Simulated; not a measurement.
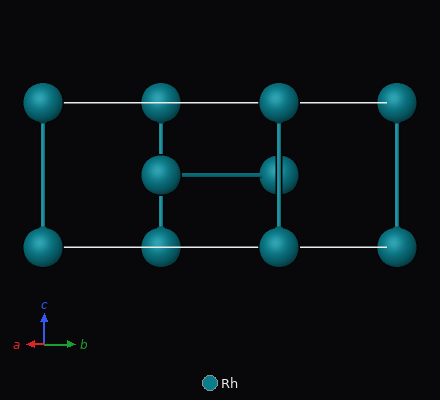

Rh (P6/mmm, No. 191): the end point of a relaxation with the program, DFT, PBE, plane waves (420 eV) with PAW, scalar-relativistic; the starting structure was generated, so it need not be a known form of this composition.

```
CELL_PARAMETERS angstrom
4.33874 0.00000 0.00000
-2.16937 3.75746 0.00000
0.00000 0.00000 2.66256
ATOMIC_POSITIONS crystal
Rh 0.00000 0.00000 0.00000
Rh 0.33333 0.66667 0.50000
Rh 0.66667 0.33333 0.50000
```

What will a Z-contrast image along [210] show? Simulation: incoherent imaging, intensity Z^1.8 per atom, probe width 0.82 Å, thin sample. The probe carries 15 % of its weight in a tail 2.5 times as wide.

Answer. The columns repeat on a rectangular net of 2.17 × 2.66 Å (plane group p2mm). The brightest columns hold 2 Rh per repeat; in falling brightness follow 1 Rh (about 50 %). Brightness is counted from the darkest point of the image. The closest visible columns (Rh and Rh) are 1.33 Å apart in projection. Along the beam the structure repeats every 7.51 Å (by the cell; the image doesn't show it).

| column | atoms along the beam per repeat | peak brightness |
| --- | --- | --- |
| Rh | 2 Rh | 100 % |
| Rh | 1 Rh | 50 % |

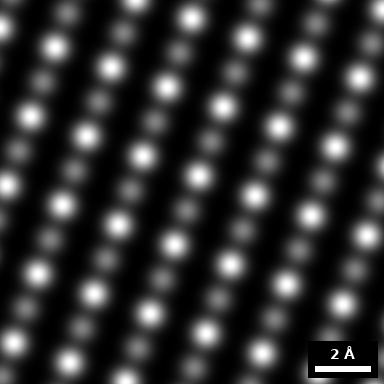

The simulated image.

Run time: the PBE relaxation behind this (3 atoms in its input) needed 43 s on one thread (processor not recorded). The program was a development build.
